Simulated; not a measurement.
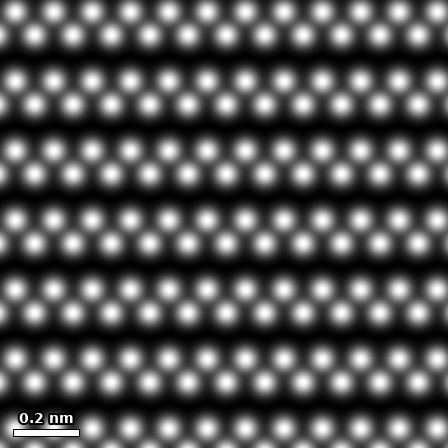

Dark-field STEM-like image of Ni (P6_3/mmc, No. 194) along [102]. Simulated incoherent Z contrast: every atom adds Z^1.7 spread by a probe of 0.50 Å full width; channelling and multiple scattering are left out. The probe carries 25 % of its weight in a tail 2.5 times as wide. The display is stretched by a gamma of 0.65; percentages refer to the linear signal. Model: the end point of a relaxation with the program, DFT, RPBE, plane waves (420 eV) with PAW, scalar-relativistic; the starting structure was generated, so it need not be a known form of this composition.

**Interpret the image.**

The columns repeat on a rectangular net of 1.20 × 2.17 Å (plane group p2mg). All columns are alike (Ni). The shortest distance between visible columns is 0.94 Å in projection. Along the beam the structure repeats every 8.61 Å (by the cell; the image doesn't show it).

The RPBE relaxation behind this (2 atoms in its input) took 7.7 s (wall time) on 2 threads of Arm Neoverse V2. The host was shared with other jobs. The program was a development build.
